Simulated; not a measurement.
## Run report: GaN, geometry relaxation (part 1 of 2)

- system: GaN (P6₃mc, 4 atoms in the cell)
- method: DFT PBEsol, scalar-relativistic, plane waves, PAW, no spin polarisation

The structure was built on a prototype by a generator; it need not be a known phase. Figures and captions count atoms from 1; the log counts them from 0 in places.

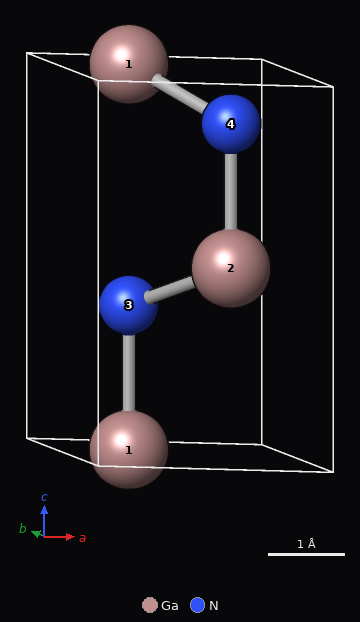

**Figure 1.** The input geometry (ball-and-stick view of the cell of the calculation, seen slightly off an axis; atoms are numbered from 1 in the order of the input). Near neighbours in the crystal (not all of them lie inside the picture): Ga has 4 N at 1.93 to 1.95 Å; N has 4 Ga at 1.93 to 1.95 Å.

### Key numbers

- outcome: converged
- space group (tolerance 0.01 Å): P6₃mc (186)
- electrons treated: 36
- free energy: −8245.6941 eV
- Fermi energy: 10.561 eV
- gap on the k-point mesh: 1.88 eV
- pressure: 0.00 GPa
- final volume: 45.49 Å³
- largest force (length of the vector) at the end: under 0.001 eV/Å
- final cell: a = 3.183 Å, b = 3.183 Å, c = 5.185 Å, α = 90.00°, β = 90.00°, γ = 120.00°
- hardware: 2 threads of Intel Xeon @ 2.50GHz (Skylake/Cascade Lake), 189 GiB of memory available, shared host
- wall time: 57 s (CPU time 1.8 min)
- peak memory: 0.44 GiB

### Input file
```yaml
crystal:
  lattice:
    - [3.18862685, 0.0, 0.0]
    - [-1.59431342, 2.76143185, 0.0]
    - [0.0, 0.0, 5.13808453]
  atoms:
    - { symbol: Ga, position: [0.33333333, 0.66666667, 0.0] }
    - { symbol: Ga, position: [0.66666667, 0.33333333, 0.5] }
    - { symbol: "N", position: [0.33333333, 0.66666667, 0.375] }
    - { symbol: "N", position: [0.66666667, 0.33333333, 0.875] }
basis:
  ecutwfc: 420
kpoints:
  mp_grid: { grid: [12, 12, 6] }
hamiltonian:
  xc: pbesol
scf:
  occupations: { method: gaussian, width: 0.02 }
output:
  forces: true
  stress: true
  eigenvalues: true
relax:
  adjacent_minimum: "off"
  f_tol: 0.005
  max_steps: 80
  cell: { stress_tol: 0.05 }
```

Launch command:
```bash
dft run input.yaml --threads 2 --pin off --max-ram 5120MiB --backend cpu --events-out ev --progress --plain --runs-dir out
```

### Output
```
Engine: dft, x86_64-unknown-linux-gnu
Pseudopotentials: kind: paw
Pseudopotential: Ga, paw, valence charge 13, recommended cutoff 420 eV (normal), Ga.paw
Pseudopotential: N, paw, valence charge 5, recommended cutoff 420 eV (normal), N.paw
Functional definition: PBEsol
  exchange = pbesol_x
  correlation = pbesol_c
Crystal: 4 atoms, lattice volume = 45.242 Å³
Basis set: ecut = 420 eV, 905 PW (Γ), exchange–correlation on 48×48×72 points (8 copies of the dense FFT grid, shifted against one another)
Bands: 22, of which v1, the nominal top of the filled ones, is band 18 counted from 1 (17 counted from 0)
Symmetry: 12 space group operations
Space group: P63mc (ITA 186), of the structure as read, at distance tolerance 3.6e-5 Å
k-points: 76 of 864 (time reversal used)
Non-local potential: Ga, projectors of the file, l = 0: 2, l = 1: 2, l = 2: 3, l = 3: 1
Non-local potential: N, projectors of the file, l = 0: 2, l = 1: 2, l = 2: 1
PAW form: soft (Blöchl's): semilocal exchange-correlation on the pseudo side does not see the compensation charge
PAW frozen core: Ga, regenerated for the run's functional, and the local potential with it (the file was generated under x = pbe(κ = 0.804, μ = 0.2195149727645171), c = pbe(β = 0.06672455060314922))
PAW frozen core: N, regenerated for the run's functional, and the local potential with it (the file was generated under x = pbe(κ = 0.804, μ = 0.2195149727645171), c = pbe(β = 0.06672455060314922))
PAW one-centre angular grid: Ga, 590 points (default); XC on 64 Gauss nodes
PAW one-centre angular grid: N, 110 points (default); XC on 64 Gauss nodes
Initial density: superposition of atomic densities (neutral atoms: chi_scale 0, normalization atom), corrected by the library's trained network
Initial wavefunctions: pseudopotential atomic-orbital guess
Functional: x = pbesol(κ = 0.804, μ = 0.12345679012345678), c = pbesol(β = 0.046)
SCF iter   1: F=—  HF=-8245.706125 eV  |F-HF|=—  |Δ(HF+E_count)|=         —  Δρ=1.27e-2  dr2=7.03e-2  ethr=1.77e-3  ⟨swp⟩=5.4  Hψ=6943  notcnv=0
preconditioner: auto → Resta (q_TF=auto, 2.626 Å⁻¹)  ε∞=5.0  [insulator: Δε(μ)=1.833 eV  Ē_g=16.532 eV  σ=0.020 eV  W_gap=1.00  n_scr=22 (ndim 8)  ℏωp=33.1 eV  f_vac=0.009  D(μ)=0.00/eV (n_scr^D=0)  ε∞_Penn≈5.0]
SCF iter   2: F=—  HF=-8245.686241 eV  |F-HF|=—  |Δ(HF+E_count)|=   1.99e-2  Δρ=1.91e-3  dr2=1.67e-3  ethr=1.95e-4  ⟨swp⟩=2.1  Hψ=2870  notcnv=0
SCF iter   3: F=—  HF=-8245.686033 eV  |F-HF|=—  |Δ(HF+E_count)|=   2.08e-4  Δρ=8.88e-4  dr2=2.64e-4  ethr=4.65e-6  ⟨swp⟩=2.1  Hψ=2202  notcnv=0
SCF iter   4: F=—  HF=-8245.686051 eV  |F-HF|=—  |Δ(HF+E_count)|=   1.75e-5  Δρ=1.44e-4  dr2=1.09e-5  ethr=7.33e-7  ⟨swp⟩=2.0  Hψ=3040  notcnv=0
SCF iter   5: F=—  HF=-8245.686033 eV  |F-HF|=—  |Δ(HF+E_count)|=   1.84e-5  Δρ=1.05e-4  dr2=3.06e-6  ethr=3.04e-8  ⟨swp⟩=2.0  Hψ=3030  notcnv=0
SCF iter   6: F=—  HF=-8245.686034 eV  |F-HF|=—  |Δ(HF+E_count)|=   1.62e-6  Δρ=2.30e-5  dr2=1.68e-7  ethr=8.51e-9  ⟨swp⟩=2.1  Hψ=2843  notcnv=0
SCF iter   7: F=-8245.686034 eV  HF=-8245.686034 eV  |F-HF|=5.34e-9  |Δ(HF+E_count)|=   1.09e-7  Δρ=3.22e-6  dr2=5.05e-9  ethr=2.78e-10  ⟨swp⟩=4.0  Hψ=6012  notcnv=0
SCF 1 converged in 7 iterations: F = -8245.686034 eV  dr2 = 5.05e-9
  greatest PAW one-centre occupation: 0.995 electrons in one spin orbital (limit 2), on the Ga atom at site 1 (counted from 0), in its partial waves of l = 2
relax step   1: F+E_penalty+E_count = -8245.68603430 eV  Δ(F+E_penalty+E_count) = +0.000e0 eV  max|allowed force component| = 2.277e-1 eV/Å  Δτ_max = 0.0000 Å  P = +1.092 GPa  Ω = 45.242 Å³  (7 SCF iters, dr2 threshold 1.00e-7 eV, accepted)
Crystal: 4 atoms, lattice volume = 45.386 Å³
Basis set: ecut = 420 eV, 893 PW (Γ), exchange–correlation on 48×48×72 points (8 copies of the dense FFT grid, shifted against one another)
Initial density: handed on by an earlier stage of this run
Initial wavefunctions: those handed on with the density
iter 1 solved again at ethr=1.47e-6 eV; its pass at ethr=3.10e-3 eV (dr2=5.30e-4 eV) is discarded
SCF iter   1: F=—  HF=-8245.691378 eV  |F-HF|=—  |Δ(HF+E_count)|=         —  Δρ=1.39e-3  dr2=5.38e-4  ethr=1.47e-6  ⟨swp⟩=2.0  Hψ=8676  notcnv=0
preconditioner: auto → Resta (q_TF=auto, 2.625 Å⁻¹)  ε∞=5.0  [insulator: Δε(μ)=1.873 eV  Ē_g=16.534 eV  σ=0.020 eV  W_gap=1.00  n_scr=22 (ndim 8)  ℏωp=33.1 eV  f_vac=0.007  D(μ)=0.00/eV (n_scr^D=0)  ε∞_Penn≈5.0]
SCF iter   2: F=—  HF=-8245.691233 eV  |F-HF|=—  |Δ(HF+E_count)|=   1.45e-4  Δρ=6.49e-4  dr2=9.62e-5  ethr=1.47e-6  ⟨swp⟩=2.0  Hψ=2102  notcnv=0
SCF iter   3: F=—  HF=-8245.691194 eV  |F-HF|=—  |Δ(HF+E_count)|=   3.91e-5  Δρ=1.97e-4  dr2=1.44e-5  ethr=2.67e-7  ⟨swp⟩=1.4  Hψ=2175  notcnv=0
SCF iter   4: F=—  HF=-8245.691190 eV  |F-HF|=—  |Δ(HF+E_count)|=   3.57e-6  Δρ=4.61e-5  dr2=8.51e-7  ethr=3.99e-8  ⟨swp⟩=2.5  Hψ=3050  notcnv=0
SCF iter   5: F=-8245.691190 eV  HF=-8245.691190 eV  |F-HF|=7.69e-8  |Δ(HF+E_count)|=   2.31e-7  Δρ=2.48e-5  dr2=1.97e-7  ethr=1.11e-9  ⟨swp⟩=5.0  Hψ=7396  notcnv=0
SCF 2 converged in 5 iterations: F = -8245.691190 eV  dr2 = 1.97e-7
relax step   2: F+E_penalty+E_count = -8245.69118996 eV  Δ(F+E_penalty+E_count) = -5.156e-3 eV  max|allowed force component| = 1.680e-1 eV/Å  Δτ_max = 0.0024 Å  P = +0.403 GPa  Ω = 45.386 Å³  energy of the carried Pulay correction = -4.790e-4 eV  (5 SCF iters, dr2 threshold 4.00e-7 eV, accepted)
Crystal: 4 atoms, lattice volume = 45.475 Å³
iter 1 solved again at ethr=3.66e-7 eV; its pass at ethr=3.10e-3 eV (dr2=1.32e-4 eV) is discarded
SCF iter   1: F=—  HF=-8245.692621 eV  |F-HF|=—  |Δ(HF+E_count)|=         —  Δρ=6.28e-4  dr2=1.42e-4  ethr=3.66e-7  ⟨swp⟩=2.1  Hψ=8473  notcnv=0
preconditioner: auto → Resta (q_TF=auto, 2.624 Å⁻¹)  ε∞=5.0  [insulator: Δε(μ)=1.862 eV  Ē_g=16.522 eV  σ=0.020 eV  W_gap=1.00  n_scr=22 (ndim 8)  ℏωp=33.0 eV  f_vac=0.007  D(μ)=0.00/eV (n_scr^D=0)  ε∞_Penn≈5.0]
SCF iter   2: F=—  HF=-8245.692570 eV  |F-HF|=—  |Δ(HF+E_count)|=   5.10e-5  Δρ=2.62e-4  dr2=2.08e-5  ethr=3.66e-7  ⟨swp⟩=2.0  Hψ=2109  notcnv=0
SCF iter   3: F=—  HF=-8245.692566 eV  |F-HF|=—  |Δ(HF+E_count)|=   4.20e-6  Δρ=8.31e-5  dr2=2.73e-6  ethr=5.79e-8  ⟨swp⟩=2.4  Hψ=3031  notcnv=0
SCF iter   4: F=-8245.692565 eV  HF=-8245.692565 eV  |F-HF|=1.57e-7  |Δ(HF+E_count)|=   6.27e-8  Δρ=2.41e-5  dr2=2.16e-7  ethr=1.11e-9  ⟨swp⟩=5.6  Hψ=7513  notcnv=0
SCF 3 converged in 4 iterations: F = -8245.692565 eV  dr2 = 2.16e-7
relax step   3: F+E_penalty+E_count = -8245.69256529 eV  Δ(F+E_penalty+E_count) = -1.375e-3 eV  max|allowed force component| = 9.144e-2 eV/Å  Δτ_max = 0.0023 Å  P = +0.010 GPa  Ω = 45.475 Å³  energy of the carried Pulay correction = -7.731e-4 eV  (4 SCF iters, dr2 threshold 4.00e-7 eV, accepted)
Crystal: 4 atoms, lattice volume = 45.488 Å³
iter 1 solved again at ethr=3.06e-7 eV; its pass at ethr=3.10e-3 eV (dr2=1.10e-4 eV) is discarded
SCF iter   1: F=—  HF=-8245.693283 eV  |F-HF|=—  |Δ(HF+E_count)|=         —  Δρ=7.44e-4  dr2=1.11e-4  ethr=3.06e-7  ⟨swp⟩=2.1  Hψ=7498  notcnv=0
preconditioner: auto → Resta (q_TF=auto, 2.624 Å⁻¹)  ε∞=5.0  [insulator: Δε(μ)=1.872 eV  Ē_g=16.521 eV  σ=0.020 eV  W_gap=1.00  n_scr=22 (ndim 8)  ℏωp=33.0 eV  f_vac=0.007  D(μ)=0.00/eV (n_scr^D=0)  ε∞_Penn≈5.0]
SCF iter   2: F=—  HF=-8245.693242 eV  |F-HF|=—  |Δ(HF+E_count)|=   4.01e-5  Δρ=3.82e-4  dr2=3.32e-5  ethr=3.06e-7  ⟨swp⟩=1.0  Hψ=1698  notcnv=0
SCF iter   3: F=—  HF=-8245.693236 eV  |F-HF|=—  |Δ(HF+E_count)|=   6.19e-6  Δρ=4.65e-5  dr2=8.47e-7  ethr=9.22e-8  ⟨swp⟩=2.1  Hψ=2913  notcnv=0
SCF iter   4: F=—  HF=-8245.693236 eV  |F-HF|=—  |Δ(HF+E_count)|=   1.73e-7  Δρ=2.78e-5  dr2=1.89e-7  ethr=1.11e-9  ⟨swp⟩=5.0  Hψ=7398  notcnv=0
SCF iter   5: F=-8245.693236 eV  HF=-8245.693236 eV  |F-HF|=1.80e-9  |Δ(HF+E_count)|=   2.66e-7  Δρ=5.54e-6  dr2=1.29e-8  ethr=5.26e-10  ⟨swp⟩=5.0  Hψ=7151  notcnv=0
SCF 4 converged in 5 iterations: F = -8245.693236 eV  dr2 = 1.29e-8
relax step   4: F+E_penalty+E_count = -8245.69323615 eV  Δ(F+E_penalty+E_count) = -6.709e-4 eV  max|allowed force component| = 1.035e-2 eV/Å  Δτ_max = 0.0036 Å  P = -0.038 GPa  Ω = 45.488 Å³  energy of the carried Pulay correction = -8.145e-4 eV  (5 SCF iters, dr2 threshold 4.00e-7 eV, accepted)
Crystal: 4 atoms, lattice volume = 45.478 Å³
iter 1 solved again at ethr=1.67e-8 eV; its pass at ethr=3.10e-3 eV (dr2=6.01e-6 eV) is discarded
SCF iter   1: F=—  HF=-8245.693306 eV  |F-HF|=—  |Δ(HF+E_count)|=         —  Δρ=1.77e-4  dr2=6.14e-6  ethr=1.67e-8  ⟨swp⟩=2.0  Hψ=8372  notcnv=0
preconditioner: auto → Resta (q_TF=auto, 2.624 Å⁻¹)  ε∞=5.0  [insulator: Δε(μ)=1.877 eV  Ē_g=16.523 eV  σ=0.020 eV  W_gap=1.00  n_scr=22 (ndim 8)  ℏωp=33.0 eV  f_vac=0.007  D(μ)=0.00/eV (n_scr^D=0)  ε∞_Penn≈5.0]
SCF iter   2: F=—  HF=-8245.693289 eV  |F-HF|=—  |Δ(HF+E_count)|=   1.71e-5  Δρ=8.74e-5  dr2=1.53e-6  ethr=1.67e-8  ⟨swp⟩=2.5  Hψ=2102  notcnv=0
SCF iter   3: F=—  HF=-8245.693288 eV  |F-HF|=—  |Δ(HF+E_count)|=   3.36e-7  Δρ=1.93e-5  dr2=1.66e-7  ethr=4.24e-9  ⟨swp⟩=2.1  Hψ=3050  notcnv=0
SCF iter   4: F=-8245.693288 eV  HF=-8245.693288 eV  |F-HF|=9.28e-9  |Δ(HF+E_count)|=   2.19e-8  Δρ=6.44e-6  dr2=1.76e-8  ethr=6.63e-11  ⟨swp⟩=3.0  Hψ=7001  notcnv=0
SCF 5 converged in 4 iterations: F = -8245.693288 eV  dr2 = 1.76e-8
relax step   5: F+E_penalty+E_count = -8245.69328843 eV  Δ(F+E_penalty+E_count) = -5.227e-5 eV  max|allowed force component| = 1.528e-4 eV/Å  Δτ_max = 0.0007 Å  P = +0.005 GPa  Ω = 45.478 Å³  energy of the carried Pulay correction = -7.831e-4 eV  (4 SCF iters, dr2 threshold 2.39e-8 eV, accepted)
Initial wavefunctions: pseudopotential atomic-orbital guess (no wavefunctions were taken with the density)
iter 1 solved again at ethr=2.61e-8 eV; its pass at ethr=3.10e-3 eV (dr2=9.39e-6 eV) is discarded
SCF iter   1: F=—  HF=-8245.694051 eV  |F-HF|=—  |Δ(HF+E_count)|=         —  Δρ=2.94e-4  dr2=9.89e-7  ethr=2.61e-8  ⟨swp⟩=3.1  Hψ=11791  notcnv=0
SCF iter   2: F=—  HF=-8245.694120 eV  |F-HF|=—  |Δ(HF+E_count)|=   6.92e-5  Δρ=1.49e-4  dr2=2.61e-7  ethr=2.75e-9  ⟨swp⟩=1.0  Hψ=1672  notcnv=0
SCF iter   3: F=—  HF=-8245.694148 eV  |F-HF|=—  |Δ(HF+E_count)|=   2.79e-5  Δρ=7.21e-6  dr2=1.12e-8  ethr=7.26e-10  ⟨swp⟩=2.1  Hψ=2007  notcnv=0
SCF iter   4: F=—  HF=-8245.694148 eV  |F-HF|=—  |Δ(HF+E_count)|=   2.41e-8  Δρ=1.25e-6  dr2=3.22e-10  ethr=3.10e-11  ⟨swp⟩=2.0  Hψ=2938  notcnv=0
SCF iter   5: F=—  HF=-8245.694148 eV  |F-HF|=—  |Δ(HF+E_count)|=  5.11e-10  Δρ=6.38e-7  dr2=9.29e-11  ethr=1.00e-12  ⟨swp⟩=4.1  Hψ=6100  notcnv=0
SCF iter   6: F=-8245.694148 eV  HF=-8245.694148 eV  |F-HF|=1.82e-12  |Δ(HF+E_count)|=  2.71e-10  Δρ=1.10e-7  dr2=5.81e-12  ethr=1.00e-12  ⟨swp⟩=4.0  Hψ=6043  notcnv=0
SCF 6 converged in 6 iterations: F = -8245.694148 eV  dr2 = 5.81e-12
  greatest PAW one-centre occupation: 0.995 electrons in one spin orbital (limit 2), on the Ga atom at site 0 (counted from 0), in its partial waves of l = 2
relax step   6: F+E_penalty+E_count = -8245.69414764 eV  Δ(F+E_penalty+E_count) = -8.592e-4 eV  max|allowed force component| = 3.066e-4 eV/Å  Δτ_max = 0.0000 Å  P = +0.031 GPa  Ω = 45.478 Å³  stress off target by 8.68e-2 GPa  SCF on the basis re-selected at this cell (its energy is not comparable with the rows above)  (6 SCF iters)
basis re-selected at this cell: Δ(F+E_penalty+E_count) = -8.592e-4 eV, ΔP = +0.027 GPa vs the last step (what re-selecting the basis moved, of the pressure what is left beyond the Pulay correction that the steps carried, after the strain that the cell walked since its last selection, with what the two solves' SCF thresholds leave and, on support functions, any second-order correction that the steps lacked; it is no measure of the basis error at this ecutwfc). This SCF's stress stands 8.68e-2 GPa from its target on what of the cell is left free (relax.cell.stress_tol is 5.00e-2 GPa) and its largest allowed force component is 3.07e-4 eV/Å (relax.f_tol is 5.00e-3 eV/Å): not within both, so this SCF does not close the relaxation
Crystal: 4 atoms, lattice volume = 45.486 Å³
iter 1 solved again at ethr=1.94e-9 eV; its pass at ethr=3.10e-3 eV (dr2=6.97e-7 eV) is discarded
```
